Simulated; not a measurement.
**Band-structure calculation of CsCl**

The run: band-structure calculation of CsCl (R-3m, 2 atoms in the cell). Method and program: DFT, PBE, plane waves, PAW, no spin polarisation.

The structure was built on a prototype by a generator. The geometry comes from this level: r2SCAN (a point of a series of strains). It belongs to a series of runs on one base structure; here: shear_111 strain -3.6%.

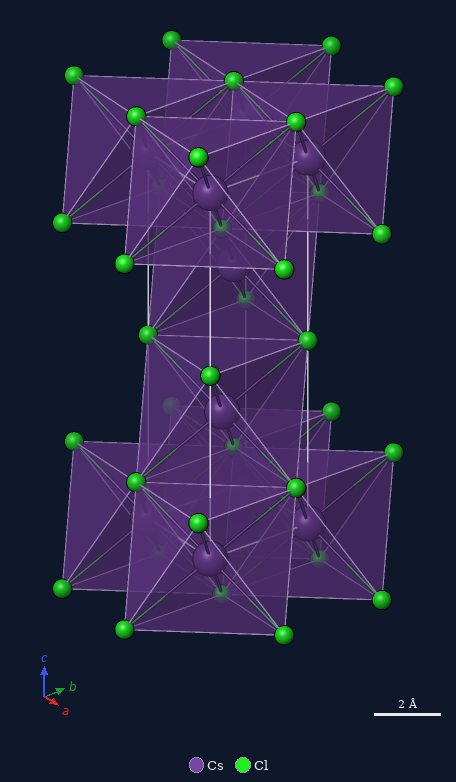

Fig. 1: The structure as given in the input (polyhedral view of the cell 3 times as large as that of the calculation, set on its symmetry axes, seen slightly off an axis; polyhedra are completed across the faces of the cell).

Input:
```yaml
crystal:
  lattice:
    - [-0.0833544934, 3.4189351437, 3.4189351437]
    - [3.4189351437, -0.0833544934, 3.4189351437]
    - [3.4189351437, 3.4189351437, -0.0833544934]
  atoms:
    - { symbol: Cs, position: [0.0, 0.0, 0.0] }
    - { symbol: Cl, position: [0.5, 0.5, 0.5] }
kpoints:
  mp_grid: { grid: [6, 6, 6] }
  band_path:
    path:
      - [0.0, 0.0, 0.0]
      - [0.5, 0.0, 0.5]
      - [0.625, 0.25, 0.625]
      - [0.375, 0.375, 0.75]
      - [0.5, 0.5, 0.5]
      - [0.5, 0.25, 0.75]
      - [0.0, 0.5, 0.5]
    npoints: 1
hamiltonian:
  xc: pbe
scf:
  occupations: { method: fermi_dirac, width: 0.02 }
  n_extra_bands: 4
output:
  forces: true
  stress: true
  eigenvalues: true
```

Machine: 4 threads of Arm Neoverse V1, 24 GiB of memory available, shared host.

Launched with:
```bash
dft run input.yaml --threads 4 --pin off --max-ram 3686MiB --backend cpu --events-out ev --progress --plain --runs-dir out
```

The program's output:
```
scf.n_extra_bands = 4 over 8 filled bands (N_el = 16.0): the run solves 12 bands
Engine: dft, aarch64-unknown-linux-gnu
Pseudopotentials: kind: paw
Pseudopotential: Cs, paw, valence charge 9, recommended cutoff 420 eV (normal), Cs.paw
Pseudopotential: Cl, paw, valence charge 7, recommended cutoff 420 eV (normal), Cl.paw
Functional definition: PBE
  parameter kappa = 0.804
  parameter beta = 0.06672455060314922
  exchange = pbe_x(kappa = kappa, mu = beta*pi^2/3)
  correlation = pbe_c(beta = beta)
Crystal: 2 atoms, lattice volume = 82.851 Å³
Basis set: ecut = 420 eV, 1627 PW (Γ), exchange–correlation on 72×72×72 points (8 copies of the dense FFT grid, shifted against one another)
Bands: 12, of which v1, the nominal top of the filled ones, is band 8 counted from 1 (7 counted from 0)
Symmetry: 12 space group operations
Space group: R-3m (ITA 166), of the structure as read, at distance tolerance 4.4e-5 Å
k-points: 32 of 216
Non-local potential: Cs, projectors of the file, l = 0: 3, l = 1: 2, l = 2: 2, l = 3: 2
Non-local potential: Cl, projectors of the file, l = 0: 2, l = 1: 2, l = 2: 2
PAW form: soft (Blöchl's): semilocal exchange-correlation on the pseudo side does not see the compensation charge
PAW one-centre angular grid: Cs, 194 points (default); XC on 64 Gauss nodes
PAW one-centre angular grid: Cl, 110 points (default); XC on 64 Gauss nodes
Initial density: superposition of atomic densities (neutral atoms: chi_scale 0, normalization atom), corrected by the library's trained network
Initial wavefunctions: pseudopotential atomic-orbital guess
Functional: x = pbe(κ = 0.804, μ = 0.2195149727645171), c = pbe(β = 0.06672455060314922)
SCF iter   1: F=—  HF=-6754.211232 eV  |F-HF|=—  |Δ(HF+E_count)|=         —  Δρ=1.80e-4  dr2=3.46e-5  ethr=1.77e-3  ⟨swp⟩=7.9  Hψ=2714  notcnv=0
preconditioner: auto → none  [insulator: Δε(μ)=5.009 eV  Ē_g=11.979 eV  σ=0.020 eV  W_gap=1.00  n_scr=14 (ndim 8)  ℏωp=15.3 eV  f_vac=0.091  D(μ)=0.00/eV (n_scr^D=0)  ε∞_Penn≈2.6]
SCF iter   2: F=—  HF=-6754.211405 eV  |F-HF|=—  |Δ(HF+E_count)|=   1.73e-4  Δρ=9.82e-5  dr2=5.85e-6  ethr=2.16e-7  ⟨swp⟩=3.2  Hψ=1181  notcnv=0
SCF iter   3: F=—  HF=-6754.211439 eV  |F-HF|=—  |Δ(HF+E_count)|=   3.37e-5  Δρ=2.31e-5  dr2=2.58e-7  ethr=3.66e-8  ⟨swp⟩=2.0  Hψ=606  notcnv=0
iter 4 did not close the SCF: its close was put off for the readings that it lacked (scf_convergence_deferred on its scf_iter line)
SCF iter   4: F=-6754.211442 eV  HF=-6754.211442 eV  |F-HF|=8.02e-8  |Δ(HF+E_count)|=   3.02e-6  Δρ=3.99e-6  dr2=7.71e-9  ethr=1.61e-9  ⟨swp⟩=2.0  Hψ=640  notcnv=0
iter 5 did not close the SCF: its close was put off for the readings that it lacked (scf_convergence_deferred on its scf_iter line)
SCF iter   5: F=-6754.211442 eV  HF=-6754.211442 eV  |F-HF|=1.20e-9  |Δ(HF+E_count)|=   8.85e-8  Δρ=7.70e-7  dr2=6.54e-10  ethr=4.82e-11  ⟨swp⟩=2.0  Hψ=621  notcnv=0
SCF iter   6: F=-6754.211442 eV  HF=-6754.211442 eV  |F-HF|=4.55e-12  |Δ(HF+E_count)|=   1.67e-9  Δρ=1.68e-7  dr2=4.36e-11  ethr=4.09e-12  ⟨swp⟩=1.8  Hψ=1136  notcnv=0
SCF 1 converged in 6 iterations: F = -6754.211442 eV  dr2 = 4.36e-11
  greatest PAW one-centre occupation: 0.925 electrons in one spin orbital (limit 2), on the Cs atom at site 0 (counted from 0), in its partial waves of l = 0
```

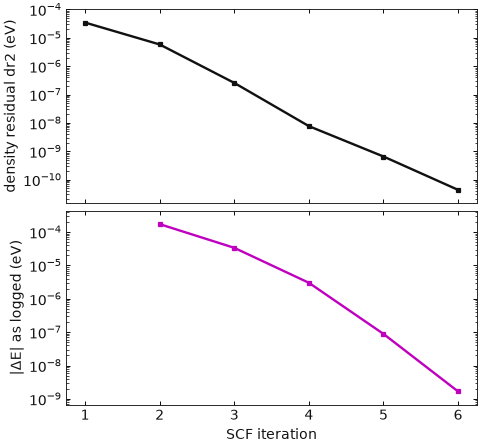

Fig. 2: Convergence of the self-consistent field: density residual dr2 and size of the energy change against the SCF iteration. The residual falls at every step.

```
NSCF: frozen V_eff on 7 k-points
SCF converged after 6 iterations
Free energy (F): -6754.211442 eV
Harris-Foulkes:  -6754.211442 eV  (|F-HF|=4.55e-12)
Internal energy: -6754.211442 eV  (E = F + TS)
E sigma→0 (E₀):  -6754.211442 eV
Fermi energy:    3.957230 eV
--- Per-component energies (eV) ---
  E_band       = -74.847358
  E_kinetic    = 304.787638
  E_local      = -521.088338  (includes V_loc(G=0)·N_el)
  E_nonlocal   = 58.579527
  E_hartree    = 175.283234
  E_xc         = -282.708579
  E_vxc        = -250.088582  (∫ρ·V_xc dr)
  E_paw        = -5726.023427  (= ΣΔE_a)
  E_vpaw       = -17.604247  (= ΣTr[D̂ρ^β])
  E_aug_tail   = 0.000088  (compensation charges beyond the density's cutoff)
  E_ewald      = -763.041586
  E_smearing   = -0.000000  (= −TS)
  E_closure    = 0.000000  (closes the sum)
  Σ components = -6754.211442   (vs F -6754.211442, Δ=0.00e0)
--- Forces (eV/Å), atoms counted from 1 ---
  atom   1  Cs    -0.00000000    -0.00000000     0.00000000
  atom   2  Cl     0.00000000     0.00000000     0.00000000
  max |Σ_I F_I| component: 2.17e-30 eV/Å
--- Stress (GPa, compression-positive) ---
        0.962154       0.074349       0.074349
        0.074349       0.962154       0.074349
        0.074349       0.074349       0.962154
  P = ⅓ Tr σ = 0.9622 GPa (9.622 kbar)
--- Band table (eV; the first three rows and the last of 32) ---
  k-point 0: bands = ["-17.4579", "-10.5111", "-4.1789", "-4.1789", "-4.1601", "1.3686", "1.3686", "1.3877", "6.4316", "8.3604", "8.3604", "8.6392"]
  k-point 1: bands = ["-17.4481", "-10.5298", "-4.2029", "-4.1784", "-4.1672", "1.1772", "1.2673", "1.2937", "7.0117", "8.3051", "8.6547", "8.9160"]
  k-point 2: bands = ["-17.4282", "-10.5674", "-4.2574", "-4.1771", "-4.1743", "0.8532", "1.0771", "1.1213", "8.1276", "8.5972", "9.4411", "9.7260"]
  k-point 31: bands = ["-17.4122", "-10.5767", "-4.3256", "-4.1967", "-4.1967", "0.7155", "0.9617", "0.9617", "8.5185", "9.3581", "10.3221", "10.3221"]
```

File bands.tsv:
```
# k_distance	band_0	band_1	band_2	band_3	band_4	band_5	band_6	band_7	band_8	band_9	band_10	band_11
# fermi_ev = 3.957230
# lock_threshold_ev = 1e-6
# [0, 0, 0] at k_distance = 0.000000
# [0.5, 0, 0.5] at k_distance = 0.908216
# [0.625, 0.25, 0.625] at k_distance = 1.233231
# [0.375, 0.375, 0.75] at k_distance = 1.782536
# [0.5, 0.5, 0.5] at k_distance = 2.331841
# [0.5, 0.25, 0.75] at k_distance = 2.966124
# [0, 0.5, 0.5] at k_distance = 3.971531
# levels_relative_to = fermi_ev
# free_energy_ev = -6754.211442
# largest_residual_norms_ev = 7.380e-4 7.388e-4 2.756e-4 4.023e-4 4.218e-4 1.427e-3 1.223e-3 1.481e-3 1.052e-3 8.968e-4 5.904e-4 1.965e-3
0.000000	-21.415162	-14.468363	-8.136151	-8.136151	-8.117313	-2.588667	-2.588667	-2.569503	2.474334	4.403206	4.403206	4.682013
0.908216	-21.364196	-14.477582	-8.602442	-8.331389	-8.301381	-2.552887	-2.547633	-2.534465	2.931817	4.928125	6.446954	6.778411
1.233231	-21.363519	-14.498006	-8.522447	-8.290602	-8.261612	-2.831716	-2.752034	-2.561922	3.703492	5.432225	5.691007	6.967896
1.782536	-21.363519	-14.498006	-8.522447	-8.290602	-8.261612	-2.831716	-2.752034	-2.561922	3.703492	5.432225	5.691007	6.967896
2.331841	-21.369463	-14.533887	-8.282811	-8.153908	-8.153908	-3.241775	-2.995542	-2.995542	4.561234	5.400893	6.364892	6.364892
2.966124	-21.363157	-14.499240	-8.480105	-8.443559	-8.155506	-2.991150	-2.571262	-2.561163	4.336091	4.377237	5.622605	6.797882
3.971531	-21.364196	-14.477582	-8.602442	-8.331389	-8.301381	-2.552887	-2.547633	-2.534465	2.931817	4.928125	6.446954	6.778411
```

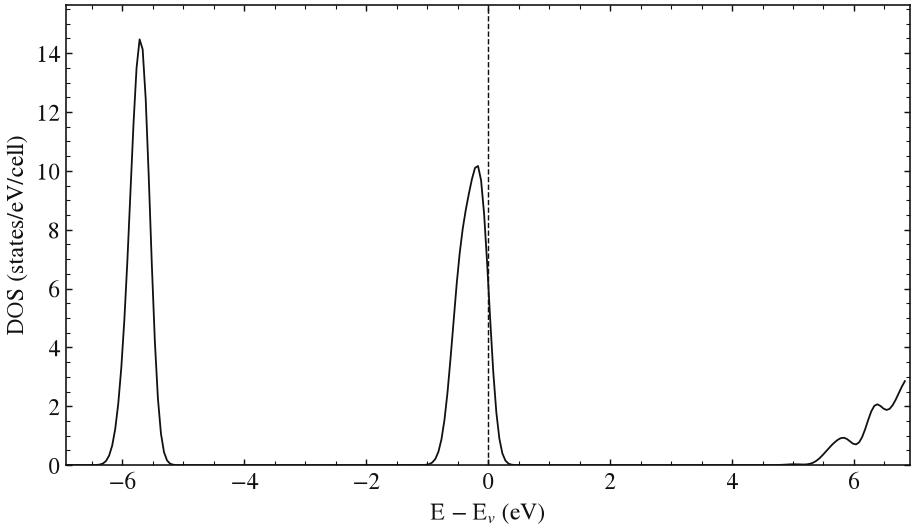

Fig. 3: Density of states (the curve is built from the levels of the k mesh with Gaussians 0.3 eV wide, which also blur the band edges), with energies from the valence-band top. There is a gap of 5.01 eV on the k-point mesh. Small ripples come from the finite k-point mesh.

Summary:

```tsv
quantity	value
outcome	converged
space group (tolerance 0.01 Å)	R-3m (166)
electrons treated	16
free energy	−6754.2114 eV
Fermi energy	3.957 eV
gap on the k-point mesh	5.01 eV
pressure	0.96 GPa
largest force (length of the vector)	under 0.001 eV/Å
wall time	0.86 s (CPU time 2.9 s)
peak memory	0.37 GiB
```
